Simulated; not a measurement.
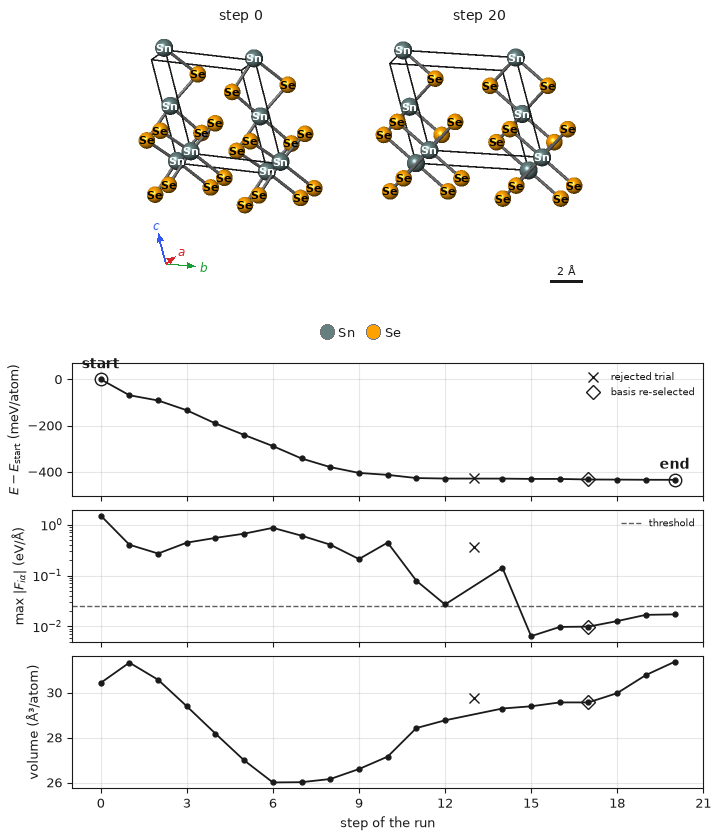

First and last geometry of a relaxation of crystalline SnSe$_{2}$ (a generated structure, set up in P1) (coarse preliminary run), with the history of the run. Style: ball-and-stick. Shown: the cell of the calculation, from a free direction.

All numbers below come from DFT PBE, scalar-relativistic, plane waves, PAW.

The input:
```yaml
crystal:
  lattice:
    - [1.972486269, -4.048689349, -0.0091056338]
    - [-1.9230664845, 0.0104573947, -5.8058038824]
    - [5.8106758134, 3.996680587, -0.0205079018]
  atoms:
    - { symbol: Sn, position: [-0.0001646588, -0.0051653802, 0.0205460573] }
    - { symbol: Sn, position: [0.4945932904, -0.0105810819, 0.5065210884] }
    - { symbol: Se, position: [0.3493531773, 0.2937641818, 0.2884954532] }
    - { symbol: Se, position: [0.8473175179, 0.3321550033, 0.813364333] }
    - { symbol: Se, position: [0.1473892669, 0.6817725617, 0.1731675349] }
    - { symbol: Se, position: [0.6615114064, 0.7080547153, 0.6979055331] }
basis:
  ecutwfc: 420
kpoints:
  mp_grid: { grid: [6, 4, 4] }
hamiltonian:
  xc: pbe
scf:
  occupations: { method: gaussian, width: 0.2 }
  lower_state_search: "off"
output:
  forces: true
  stress: true
  eigenvalues: true
relax:
  adjacent_minimum: "off"
  f_tol: 0.025
  max_steps: 60
  cell: { stress_tol: 0.25 }
```

Command:
```bash
dft run input.yaml --threads 1 --pin off --max-ram 2560MiB --backend cpu --events-out ev --progress --plain --runs-dir out
```

### Read the history and describe the run.

The run was cut off at its time limit before it had confirmed the relaxation, so the last structure need not be the relaxed one. The energy falls by 435 meV per atom in 18 accepted moves (20 points after the start). The largest force component goes from 1.5 to 0.017 eV/Å. Pressure: 3.47 GPa at the start and 0.05 GPa at the end. The line search rejected the trial step at point 13 of the run, counted from 0. At 1 point the geometry stayed and the basis and grid were re-selected for the new cell (energy shift of 2.4 meV per atom at most each time). Se4 moves most relative to the cell: 1.14 Å roughly along [2 −1 −1]. Largest moves by element: Se 1.14 Å, Sn 0.15 Å. The drawn cell changes as follows: a 4.504 → 3.876 Å (−13.9 %), b 6.116 → 7.510 Å (+22.8 %), c 7.053 → 6.701 Å (−5.0 %), α 104.8° → 104.9°, β 98.5° → 90.0°, γ 97.9° → 93.0°; the volume changes by +3.1 %. Near-neighbour distances that change, for instance: Se4–Se6 2.816 → 4.757 Å, Se4–Se5 2.873 → 4.802 Å, Se3–Se5 2.912 → 4.753 Å, Sn2–Se5 4.362 → 2.750 Å. New bonds form, among them: Sn1–Se3 (4.10 → 2.75 Å), Sn1–Se6 (4.31 → 2.74 Å), Sn2–Se4 (4.34 → 2.75 Å), Sn2–Se5 (4.36 → 2.75 Å). Bond angles that change, for instance: Sn1–Se6–Sn2 100.5° → 89.6°, Se5–Sn2–Se6 99.0° → 89.7°, Se3–Sn2–Se5 81.2° → 90.3°. The space group (tolerance 0.01 Å) goes from P1 (No. 1) to P-1 (No. 2). The run took 7.1 min on 1 thread of AMD EPYC 9R45 96-Core Processor (Zen 5) (shared host), peak memory 0.69 GiB.

| step | E − E(0), meV/atom | largest force component, eV/Å | pressure, GPa | volume, Å³/atom | note |
| --- | --- | --- | --- | --- | --- |
| 0 | 0.00 | 1.5069 | 3.47 | 30.431 |  |
| 1 | -68.91 | 0.4021 | -1.05 | 31.332 |  |
| 2 | -91.57 | 0.2703 | -0.71 | 30.569 |  |
| 3 | -133.87 | 0.4423 | -0.36 | 29.391 |  |
| 4 | -190.90 | 0.5483 | 0.05 | 28.174 |  |
| 5 | -240.52 | 0.6638 | 1.05 | 26.985 |  |
| 6 | -288.67 | 0.8642 | 2.00 | 26.005 |  |
| 7 | -342.33 | 0.6057 | 1.13 | 26.017 |  |
| 8 | -379.59 | 0.4037 | 1.15 | 26.157 |  |
| 9 | -404.66 | 0.2105 | 0.61 | 26.600 |  |
| 10 | -413.19 | 0.4427 | 1.56 | 27.152 |  |
| 11 | -426.91 | 0.0790 | -0.03 | 28.421 |  |
| 12 | -429.08 | 0.0270 | 0.08 | 28.766 |  |
| 13 | -425.30 | 0.3603 | 0.21 | 29.748 | rejected |
| 14 | -429.34 | 0.1417 | -0.05 | 29.292 |  |
| 15 | -430.62 | 0.0064 | 0.03 | 29.390 |  |
| 16 | -430.75 | 0.0098 | 0.05 | 29.562 |  |
| 17 | -433.17 | 0.0099 | 0.17 | 29.562 | same geometry, new basis |
| 18 | -433.62 | 0.0127 | 0.02 | 29.975 |  |
| 19 | -434.38 | 0.0169 | 0.01 | 30.778 |  |
| 20 | -434.60 | 0.0172 | 0.05 | 31.367 |  |
